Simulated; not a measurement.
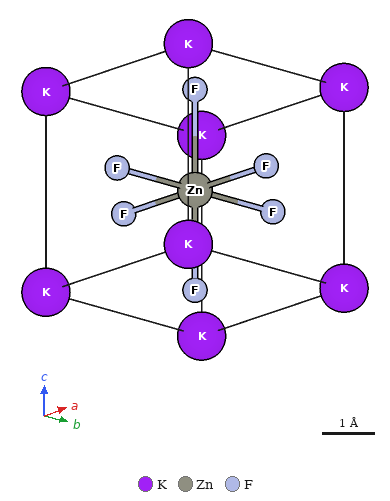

Phonons of solid KZnF3 (a generated structure), space group Pm-3m (No. 221), at the zone centre. The picture is a ball-and-stick view of the cell of the calculation, seen from a free direction. Only the shorter bonds are drawn.

Level of theory: DFT PBE, scalar-relativistic, plane waves, PAW.

Input
```yaml
crystal:
  lattice:
    - [4.1274997999, 0.0, 0.0]
    - [0.0, 4.1274997999, 0.0]
    - [0.0, 0.0, 4.1274997999]
  atoms:
    - { symbol: K, position: [0.0, 0.0, 0.0] }
    - { symbol: Zn, position: [0.5, 0.5, 0.5] }
    - { symbol: F, position: [0.0, 0.5, 0.5] }
    - { symbol: F, position: [0.5, 0.0, 0.5] }
    - { symbol: F, position: [0.5, 0.5, 0.0] }
basis:
  ecutwfc: 420
kpoints:
  mp_grid: { grid: [6, 6, 6] }
hamiltonian:
  xc: pbe
scf:
  occupations: { method: fixed }
output:
  eigenvalues: true
phonons:
  method: dfpt
  dielectric: true
  rigid_motions: translations
  eigenvectors: true
  qmesh: [2, 2, 2]
  temperatures: { t_max: 1000, t_step: 100 }
  qpath:
    path:
      - [[0.0, 0.0, 0.0], [0.0, 0.5, 0.0], [0.5, 0.5, 0.0], [0.0, 0.0, 0.0], [0.5, 0.5, 0.5], [0.0, 0.5, 0.0]]
      - [[0.5, 0.5, 0.5], [0.5, 0.5, 0.0]]
    npoints: 8
```

Run as
```bash
dft run input.yaml --threads 1 --pin off --max-ram 2560MiB --backend cpu --events-out ev --progress --plain --runs-dir out
```

Frequencies are those without the non-analytic (LO–TO) term.

Question: List the optical modes.

Answer: The calculation's cell holds 5 atoms, so there are 12 optical modes, in 4 levels. The optical modes span 3T₁u + T₂u. No level is unstable.

```csv
level,symmetry,frequency (cm⁻¹),activity
1,T₁u,114,infrared-active
2,T₂u,144,silent
3,T₁u,173,infrared-active
4,T₁u,376,infrared-active
```

The displacement patterns (one member of each degenerate set):

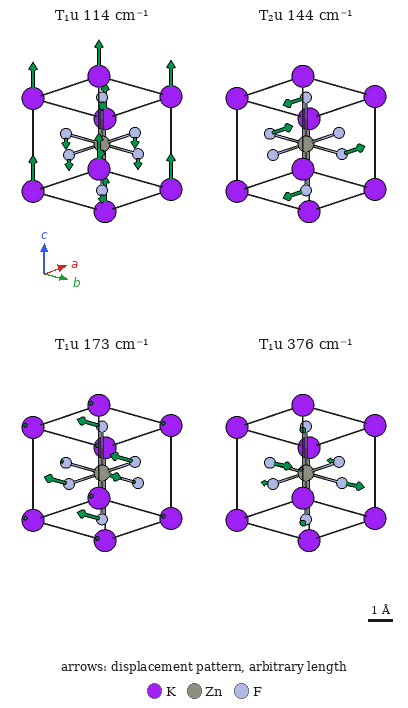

Timing: the PBE phonon run behind this needed 10 min (wall time) on one thread of Intel Xeon at 2.5 GHz (Skylake/Cascade Lake), with a peak memory of 0.89 GiB. The host was shared, so the time is rough. The program was a development build.
